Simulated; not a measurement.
# Geometry relaxation, with input and output: Cd

The run: geometry relaxation of Cd (R-3m, 1 atom in the cell). Method and program: DFT PBE, scalar-relativistic, plane waves, PAW, no spin polarisation.

The structure was made by a generator, so it may or may not be a known phase. Figures and captions count atoms from 1; the log counts them from 0 in places.

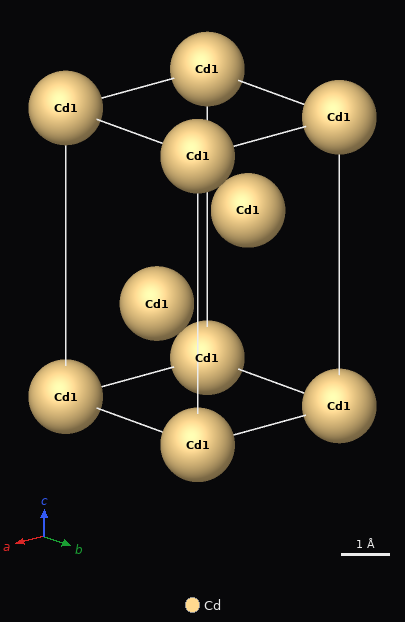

The structure as given in the input (spheres-only view of the cell 3 times as large as that of the calculation, set on its symmetry axes, seen at an oblique angle; atoms are numbered from 1 in the order of the input).

The input
```yaml
crystal:
  lattice:
    - [1.6578895049, 0.957182952, 2.4166732498]
    - [-1.6578895049, 0.957182952, 2.4166732498]
    - [0.0, -1.9143659039, 2.4166732498]
  atoms:
    - { symbol: Cd, position: [0.0, 0.0, 0.0] }
basis:
  ecutwfc: 420
kpoints:
  mp_grid: { grid: [24, 24, 24] }
hamiltonian:
  xc: pbe
scf:
  occupations: { method: fermi_dirac, width: 0.15 }
output:
  forces: true
  stress: true
  eigenvalues: true
  write_density: true
  write_potential: true
  elf: true
  volumetric_format: npy
relax:
  adjacent_minimum: "off"
  f_tol: 0.001
  max_steps: 60
  cell: { stress_tol: 0.01 }
```

Launched with:
```bash
dft run input.yaml --threads 1 --pin off --max-ram 2560MiB --backend cpu --events-out ev --progress --plain --runs-dir out
```

What the program printed
```
Engine: dft, aarch64-unknown-linux-gnu
Pseudopotentials: kind: paw
Pseudopotential: Cd, paw, valence charge 20, recommended cutoff 420 eV (normal), Cd.paw
Functional definition: PBE
  parameter kappa = 0.804
  parameter beta = 0.06672455060314922
  exchange = pbe_x(kappa = kappa, mu = beta*pi^2/3)
  correlation = pbe_c(beta = beta)
Crystal: 1 atoms, lattice volume = 23.010 Å³
Basis set: ecut = 420 eV, 471 PW (Γ), exchange–correlation on 48×48×48 points (8 copies of the dense FFT grid, shifted against one another)
Bands: 14, of which v1, the nominal top of the filled ones, is band 10 counted from 1 (9 counted from 0)
Symmetry: 12 space group operations
Space group: R-3m (ITA 166), of the structure as read, at distance tolerance 2.8e-5 Å
k-points: 1313 of 13824
Non-local potential: Cd, projectors of the file, l = 0: 3, l = 1: 2, l = 2: 2, l = 3: 1
PAW form: soft (Blöchl's): semilocal exchange-correlation on the pseudo side does not see the compensation charge
PAW one-centre angular grid: Cd, 590 points (default); XC on 64 Gauss nodes
Initial density: superposition of atomic densities (neutral atoms: chi_scale 0, normalization atom), corrected by the library's trained network
Initial wavefunctions: pseudopotential atomic-orbital guess
Functional: x = pbe(κ = 0.804, μ = 0.2195149727645171), c = pbe(β = 0.06672455060314922)
SCF iter   1: F=—  HF=-8254.460702 eV  |F-HF|=—  |Δ(HF+E_count)|=         —  Δρ=4.53e-4  dr2=2.50e-5  ethr=1.77e-3  ⟨swp⟩=5.0  Hψ=91435  notcnv=0
preconditioner: auto → none  [metal: Δε(μ)=0.003 eV  Ē_g=16.022 eV  σ=0.150 eV  W_gap=0.00  n_scr=8 (ndim 8)  ℏωp=26.8 eV  f_vac=0.000  D(μ)=0.35/eV (n_scr^D=0)  sad-step TF]
SCF iter   2: F=—  HF=-8254.460866 eV  |F-HF|=—  |Δ(HF+E_count)|=   1.64e-4  Δρ=2.93e-4  dr2=1.19e-5  ethr=1.25e-7  ⟨swp⟩=2.4  Hψ=42900  notcnv=0
SCF iter   3: F=—  HF=-8254.460884 eV  |F-HF|=—  |Δ(HF+E_count)|=   1.89e-5  Δρ=1.51e-4  dr2=4.25e-6  ethr=5.97e-8  ⟨swp⟩=2.0  Hψ=26454  notcnv=0
SCF iter   4: F=—  HF=-8254.460883 eV  |F-HF|=—  |Δ(HF+E_count)|=   1.44e-6  Δρ=2.41e-5  dr2=1.17e-7  ethr=2.12e-8  ⟨swp⟩=2.0  Hψ=24965  notcnv=0
iter 5 did not close the SCF: its close was put off for the readings that it lacked (scf_convergence_deferred on its scf_iter line)
SCF iter   5: F=-8254.460883 eV  HF=-8254.460883 eV  |F-HF|=2.58e-8  |Δ(HF+E_count)|=   5.46e-9  Δρ=1.11e-5  dr2=2.72e-8  ethr=5.86e-10  ⟨swp⟩=2.0  Hψ=26320  notcnv=0
SCF iter   6: F=-8254.460883 eV  HF=-8254.460883 eV  |F-HF|=1.47e-9  |Δ(HF+E_count)|=   9.70e-9  Δρ=2.63e-6  dr2=1.60e-9  ethr=1.36e-10  ⟨swp⟩=5.0  Hψ=90720  notcnv=0
SCF 1 converged in 6 iterations: F = -8254.460883 eV  dr2 = 1.60e-9
  greatest PAW one-centre occupation: 1.000 electrons in one spin orbital (limit 2), on the Cd atom at site 0 (counted from 0), in its partial waves of l = 0
relax step   1: F+E_penalty+E_count = -8254.46088297 eV  Δ(F+E_penalty+E_count) = +0.000e0 eV  max|allowed force component| = 0.000e0 eV/Å  Δτ_max = 0.0000 Å  P = +0.063 GPa  Ω = 23.010 Å³  (6 SCF iters, dr2 threshold 1.00e-7 eV, accepted)
Crystal: 1 atoms, lattice volume = 23.038 Å³
Basis set: ecut = 420 eV, 483 PW (Γ), exchange–correlation on 48×48×48 points (8 copies of the dense FFT grid, shifted against one another)
Initial density: handed on by an earlier stage of this run
Initial wavefunctions: those handed on with the density
iter 1 solved again at ethr=1.21e-8 eV; its pass at ethr=3.10e-3 eV (dr2=2.41e-6 eV) is discarded
SCF iter   1: F=—  HF=-8254.460900 eV  |F-HF|=—  |Δ(HF+E_count)|=         —  Δρ=7.08e-5  dr2=1.14e-6  ethr=1.21e-8  ⟨swp⟩=2.2  Hψ=118367  notcnv=0
preconditioner: auto → none  [metal: Δε(μ)=0.004 eV  Ē_g=16.012 eV  σ=0.150 eV  W_gap=0.01  n_scr=8 (ndim 8)  ℏωp=26.8 eV  f_vac=0.000  D(μ)=0.35/eV (n_scr^D=0)]
SCF iter   2: F=—  HF=-8254.460900 eV  |F-HF|=—  |Δ(HF+E_count)|=   6.14e-8  Δρ=2.86e-5  dr2=8.69e-8  ethr=5.69e-9  ⟨swp⟩=2.0  Hψ=26568  notcnv=0
SCF iter   3: F=-8254.460900 eV  HF=-8254.460900 eV  |F-HF|=3.57e-9  |Δ(HF+E_count)|=   2.04e-8  Δρ=1.01e-5  dr2=1.42e-8  ethr=3.93e-10  ⟨swp⟩=6.9  Hψ=103016  notcnv=0
SCF 2 converged in 3 iterations: F = -8254.460900 eV  dr2 = 1.42e-8
relax step   2: F+E_penalty+E_count = -8254.46090023 eV  Δ(F+E_penalty+E_count) = -1.726e-5 eV  max|allowed force component| = 0.000e0 eV/Å  Δτ_max = 0.0000 Å  P = -0.002 GPa  Ω = 23.038 Å³  energy of the carried Pulay correction = -1.053e-5 eV  (3 SCF iters, dr2 threshold 7.87e-8 eV, accepted)
Crystal: 1 atoms, lattice volume = 23.034 Å³
iter 1 solved again at ethr=2.67e-8 eV; its pass at ethr=3.10e-3 eV (dr2=5.34e-6 eV) is discarded
SCF iter   1: F=—  HF=-8254.460920 eV  |F-HF|=—  |Δ(HF+E_count)|=         —  Δρ=4.76e-5  dr2=2.85e-7  ethr=2.67e-8  ⟨swp⟩=2.2  Hψ=118291  notcnv=0
preconditioner: auto → none  [metal: Δε(μ)=0.013 eV  Ē_g=16.010 eV  σ=0.150 eV  W_gap=0.02  n_scr=8 (ndim 8)  ℏωp=26.8 eV  f_vac=0.000  D(μ)=0.35/eV (n_scr^D=0)]
SCF iter   2: F=—  HF=-8254.460920 eV  |F-HF|=—  |Δ(HF+E_count)|=   3.63e-7  Δρ=2.46e-5  dr2=7.31e-8  ethr=1.42e-9  ⟨swp⟩=2.4  Hψ=24715  notcnv=0
SCF iter   3: F=—  HF=-8254.460921 eV  |F-HF|=—  |Δ(HF+E_count)|=   7.37e-8  Δρ=1.15e-5  dr2=2.19e-8  ethr=3.65e-10  ⟨swp⟩=2.0  Hψ=26329  notcnv=0
SCF iter   4: F=-8254.460921 eV  HF=-8254.460921 eV  |F-HF|=1.82e-12  |Δ(HF+E_count)|=   7.16e-9  Δρ=4.37e-7  dr2=1.42e-11  ethr=5.83e-11  ⟨swp⟩=6.2  Hψ=88879  notcnv=0
SCF 3 converged in 4 iterations: F = -8254.460921 eV  dr2 = 1.42e-11
relax step   3: F+E_penalty+E_count = -8254.46092054 eV  Δ(F+E_penalty+E_count) = -2.031e-5 eV  max|allowed force component| = 0.000e0 eV/Å  Δτ_max = 0.0000 Å  P = -0.018 GPa  Ω = 23.034 Å³  energy of the carried Pulay correction = -9.124e-6 eV  (4 SCF iters, dr2 threshold 1.17e-8 eV, accepted)
Crystal: 1 atoms, lattice volume = 23.018 Å³
iter 1 solved again at ethr=4.59e-9 eV; its pass at ethr=3.10e-3 eV (dr2=9.19e-7 eV) is discarded
SCF iter   1: F=—  HF=-8254.460929 eV  |F-HF|=—  |Δ(HF+E_count)|=         —  Δρ=2.98e-5  dr2=2.18e-7  ethr=4.59e-9  ⟨swp⟩=2.4  Hψ=119094  notcnv=0
preconditioner: auto → none  [metal: Δε(μ)=0.030 eV  Ē_g=16.014 eV  σ=0.150 eV  W_gap=0.05  n_scr=8 (ndim 8)  ℏωp=26.8 eV  f_vac=0.000  D(μ)=0.35/eV (n_scr^D=0)]
SCF iter   2: F=—  HF=-8254.460930 eV  |F-HF|=—  |Δ(HF+E_count)|=   1.79e-7  Δρ=1.51e-5  dr2=2.64e-8  ethr=1.09e-9  ⟨swp⟩=2.0  Hψ=25647  notcnv=0
SCF iter   3: F=—  HF=-8254.460930 eV  |F-HF|=—  |Δ(HF+E_count)|=  8.82e-10  Δρ=5.83e-6  dr2=5.65e-9  ethr=1.32e-10  ⟨swp⟩=2.6  Hψ=34483  notcnv=0
SCF iter   4: F=-8254.460930 eV  HF=-8254.460930 eV  |F-HF|=2.78e-10  |Δ(HF+E_count)|=   2.25e-9  Δρ=2.05e-6  dr2=6.74e-10  ethr=9.81e-12  ⟨swp⟩=5.4  Hψ=72901  notcnv=0
SCF 4 converged in 4 iterations: F = -8254.460930 eV  dr2 = 6.74e-10
relax step   4: F+E_penalty+E_count = -8254.46092952 eV  Δ(F+E_penalty+E_count) = -8.982e-6 eV  max|allowed force component| = 0.000e0 eV/Å  Δτ_max = 0.0000 Å  P = +0.003 GPa  Ω = 23.018 Å³  energy of the carried Pulay correction = -2.979e-6 eV  (4 SCF iters, dr2 threshold 1.96e-9 eV, accepted)
Initial wavefunctions: pseudopotential atomic-orbital guess (no wavefunctions were taken with the density)
iter 1 solved again at ethr=5.72e-10 eV; its pass at ethr=3.10e-3 eV (dr2=1.14e-7 eV) is discarded
SCF iter   1: F=—  HF=-8254.460931 eV  |F-HF|=—  |Δ(HF+E_count)|=         —  Δρ=9.03e-6  dr2=3.54e-9  ethr=5.72e-10  ⟨swp⟩=3.9  Hψ=147512  notcnv=0
SCF iter   2: F=—  HF=-8254.460932 eV  |F-HF|=—  |Δ(HF+E_count)|=   2.20e-7  Δρ=4.30e-6  dr2=7.41e-10  ethr=1.77e-11  ⟨swp⟩=2.0  Hψ=27647  notcnv=0
SCF iter   3: F=—  HF=-8254.460932 eV  |F-HF|=—  |Δ(HF+E_count)|=   3.12e-9  Δρ=5.26e-7  dr2=3.81e-11  ethr=3.71e-12  ⟨swp⟩=2.1  Hψ=27333  notcnv=0
SCF iter   4: F=—  HF=-8254.460932 eV  |F-HF|=—  |Δ(HF+E_count)|=  5.46e-12  Δρ=1.70e-7  dr2=2.03e-12  ethr=1.91e-13 (applied; sched 1.00e-12)  ⟨swp⟩=2.8  Hψ=33805  notcnv=0
SCF iter   5: F=-8254.460932 eV  HF=-8254.460932 eV  |F-HF|=1.82e-12  |Δ(HF+E_count)|=  9.09e-12  Δρ=2.33e-8  dr2=3.43e-14  ethr=1.00e-12  ⟨swp⟩=4.1  Hψ=58385  notcnv=0
SCF 5 converged in 5 iterations: F = -8254.460932 eV  dr2 = 3.43e-14
relax step   5: F+E_penalty+E_count = -8254.46093170 eV  Δ(F+E_penalty+E_count) = -2.178e-6 eV  max|allowed force component| = 0.000e0 eV/Å  Δτ_max = 0.0000 Å  P = +0.002 GPa  Ω = 23.018 Å³  stress off target by 7.03e-3 GPa  SCF on the basis re-selected at this cell (its energy is not comparable with the rows above)  (5 SCF iters)
```

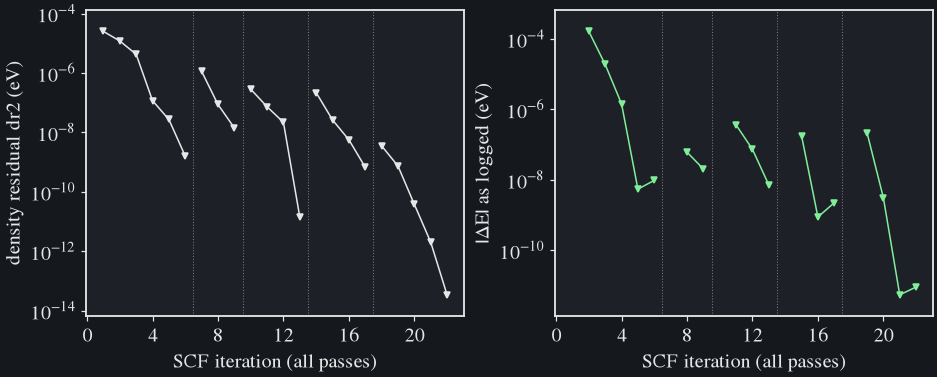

Convergence of the self-consistent field: density residual dr2 and size of the energy change against the SCF iteration. The dotted lines part the SCF passes of the relaxation: geometry steps, rejected trials and re-solves on a re-selected basis. The 5 passes take 3 to 6 iterations each, 22 in all.

```
basis re-selected at this cell: Δ(F+E_penalty+E_count) = -2.178e-6 eV, ΔP = -0.000 GPa vs the last step (what re-selecting the basis moved, of the pressure what is left beyond the Pulay correction that the steps carried, after the strain that the cell walked since its last selection, with what the two solves' SCF thresholds leave and, on support functions, any second-order correction that the steps lacked; it is no measure of the basis error at this ecutwfc). This SCF's stress stands 7.03e-3 GPa from its target on what of the cell is left free (relax.cell.stress_tol is 1.00e-2 GPa) and its largest allowed force component is 0.00e0 eV/Å (relax.f_tol is 1.00e-3 eV/Å): within both
SCF converged after 5 iterations
Free energy (F): -8254.460932 eV
Harris-Foulkes:  -8254.460932 eV  (|F-HF|=1.82e-12)
Internal energy: -8254.434595 eV  (E = F + TS)
E sigma→0 (E₀):  -8254.447763 eV
Entropy (-TS):   -0.026337 eV (-26.337 meV/atom)
Fermi energy:    13.431651 eV
--- Per-component energies (eV) ---
  E_band       = -414.775545
  E_kinetic    = 504.629723
  E_local      = -3032.842221  (includes V_loc(G=0)·N_el)
  E_nonlocal   = 32.100621
  E_hartree    = 1420.916083
  E_xc         = -176.959876
  E_vxc        = -221.933733  (∫ρ·V_xc dr)
  E_paw        = -4082.181377  (= ΣΔE_a)
  E_vpaw       = -538.562110  (= ΣTr[D̂ρ^β])
  E_aug_tail   = 0.000013  (compensation charges beyond the density's cutoff)
  E_ewald      = -2920.097560
  E_smearing   = -0.026337  (= −TS)
  E_closure    = 0.000000  (closes the sum)
  Σ components = -8254.460932   (vs F -8254.460932, Δ=0.00e0)
--- Forces (eV/Å), atoms counted from 1 ---
  atom   1  Cd    -0.00000000    -0.00000000     0.00000000
  max |Σ_I F_I| component: 1.31e-31 eV/Å
--- Stress (GPa, compression-positive) ---
        0.000195       0.000000      -0.000000
        0.000000       0.000195       0.000000
       -0.000000       0.000000       0.007030
  P = ⅓ Tr σ = 0.0025 GPa (0.025 kbar)
--- Band table (eV; the first three rows and the last of 1313) ---
  k-point 0: bands = ["-89.4314", "-50.4695", "-50.4695", "-50.4614", "4.3115", "4.3115", "4.6277", "4.8996", "4.8996", "5.0899", "25.9534", "26.5830", "26.5830", "30.2437"]
  k-point 1: bands = ["-89.4314", "-50.4698", "-50.4695", "-50.4616", "4.3137", "4.3146", "4.6311", "4.8984", "4.8985", "5.1306", "25.7042", "26.2628", "26.5565", "30.3127"]
  k-point 2: bands = ["-89.4313", "-50.4709", "-50.4696", "-50.4621", "4.3154", "4.3232", "4.6431", "4.8956", "4.8958", "5.2556", "24.5967", "26.1521", "26.4818", "30.1847"]
  k-point 1312: bands = ["-89.4280", "-50.5003", "-50.4781", "-50.4781", "4.0325", "4.4268", "4.4268", "5.2826", "5.2826", "11.9495", "13.4087", "23.8984", "23.8984", "24.9713"]
--- Relaxed structure (4 steps of the walk, 4 accepted, 1 SCFs on fresh bases) ---
  F+E_penalty+E_count = -8254.46093170 eV   max|allowed force component| = 0.000e0 eV/Å   (the final SCF, on the basis selected at the relaxed cell)
  cell:  # Å, volume = 23.0178 Å³
    - [1.6548863844602644, 0.9554490995631129, 2.4262547032550765]
    - [-1.6548863844602644, 0.9554490995631129, 2.4262547032550765]
    - [5.297151776210517e-33, -1.9108981990760272, 2.4262547032748443]
  atoms:
    - { symbol: Cd, position: [0.0, 0.0, 0.0] }
```

Trajectory as extended XYZ (Å, eV, eV/Å), 5 frames, from step=1 to step=5
```
1
Lattice="1.6579 0.9572 2.4167 -1.6579 0.9572 2.4167 0.0000 -1.9144 2.4167" Properties=species:S:1:pos:R:3:forces:R:3 step=1 energy=-8254.46088 pressure_GPa=0.06
Cd    0.0000    0.0000    0.0000    0.0000   0.0000   0.0000
1
Lattice="1.6576 0.9570 2.4204 -1.6576 0.9570 2.4204 0.0000 -1.9141 2.4204" Properties=species:S:1:pos:R:3:forces:R:3 step=2 energy=-8254.46090 pressure_GPa=-0.00
Cd    0.0000    0.0000    0.0000    0.0000   0.0000   0.0000
1
Lattice="1.6559 0.9560 2.4250 -1.6559 0.9560 2.4250 0.0000 -1.9121 2.4250" Properties=species:S:1:pos:R:3:forces:R:3 step=3 energy=-8254.46092 pressure_GPa=-0.02
Cd    0.0000    0.0000    0.0000    0.0000   0.0000   0.0000
1
Lattice="1.6549 0.9554 2.4263 -1.6549 0.9554 2.4263 0.0000 -1.9109 2.4263" Properties=species:S:1:pos:R:3:forces:R:3 step=4 energy=-8254.46093 pressure_GPa=0.00
Cd    0.0000    0.0000    0.0000    0.0000   0.0000   0.0000
1
Lattice="1.6549 0.9554 2.4263 -1.6549 0.9554 2.4263 0.0000 -1.9109 2.4263" Properties=species:S:1:pos:R:3:forces:R:3 step=5 energy=-8254.46093 pressure_GPa=0.00
Cd    0.0000    0.0000    0.0000    0.0000   0.0000   0.0000
```

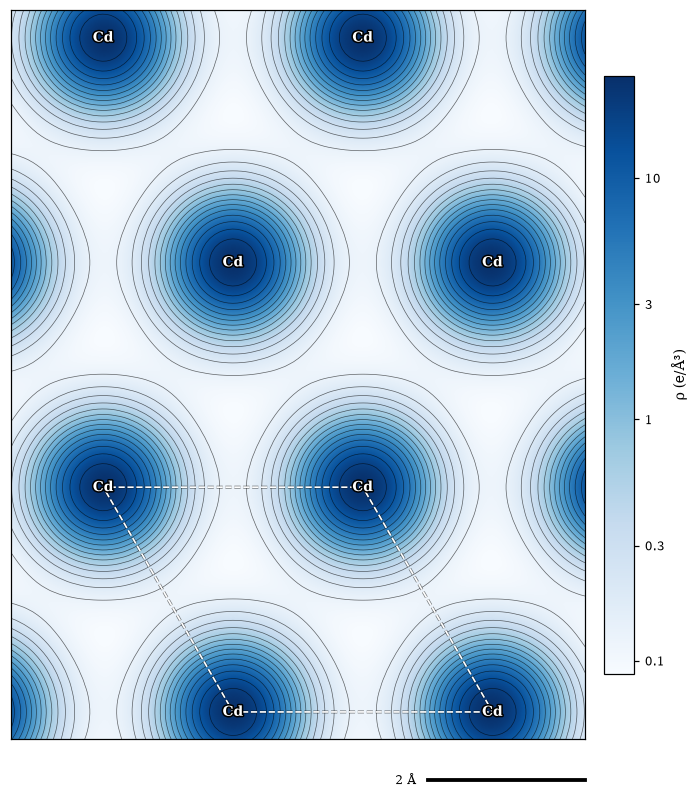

Valence electron density on the (001) plane of the conventional cell. The section cuts through Cd sites. Cd–Cd (3.31 Å): the density is about 0.12 e/Å³ at the midpoint. Away from the nuclei the density in this plane falls to 0.09 e/Å³ at its lowest. The fields are those of the smooth PAW valence density.

Key numbers

```csv
quantity,value
outcome,converged
space group (tolerance 0.01 Å),R-3m (166)
electrons treated,20
free energy,−8254.4609 eV
Fermi energy,13.432 eV
gap on the k-point mesh,none (metallic)
pressure,0.00 GPa
final volume,23.02 Å³
largest force (length of the vector) at the end,under 0.001 eV/Å
final cell,"a = 3.088 Å, b = 3.088 Å, c = 3.088 Å, α = 64.80°, β = 64.80°, γ = 64.80°"
hardware,"1 thread of Arm Neoverse V2, 24 GiB of memory available, shared host"
wall time,89 s
peak memory,0.67 GiB
```
